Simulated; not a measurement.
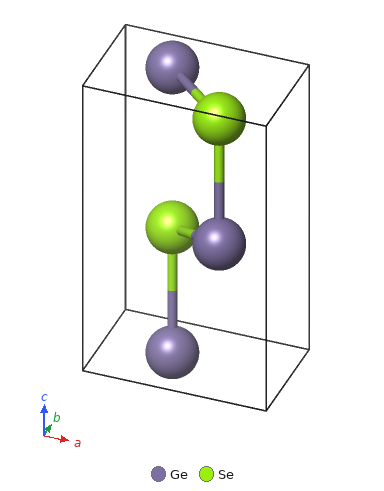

Ball-and-stick representation of a periodic structure, projected slightly off an axis. The edges of the conventional unit cell are marked.

GeSe, space group P6_3mc (No. 186), a = 4.76 Å, b = 4.76 Å, c = 5.83 Å, α = 90.00°, β = 90.00°, γ = 120.00°.

Calculation details: DFT, HSE06, plane waves, PAW; 420 eV cutoff, a 6×6×4 sampling of the Brillouin zone, no spin polarisation.

What does the calculation say: metal or gapped?

Answer. A semiconductor at this level, with a gap of 1.24 eV, indirect; the smallest direct gap is 1.76 eV.

State the hydrostatic pressure.

Answer. The computed pressure is 0.1 GPa, close to zero.

Source of the structure: a structure type filled with these elements by a generator (whether the compound takes this form wasn't checked). Earlier steps of the study, as a rule a relaxation of our own, may have changed the cell and positions, so they can lie some per cent off the listed ones. A calculation with the program used it as input.

Cost: the HSE06 single point behind this (4 atoms in its input) needed 6 min on 2 threads of Arm Neoverse V1, with a peak memory of 1.8 GiB. Launch command: `dft run input.yaml --threads 2 --pin off --max-ram 2211MiB --backend cpu --events-out ev --progress --plain --runs-dir out`. The host was shared, and the program was a development build.
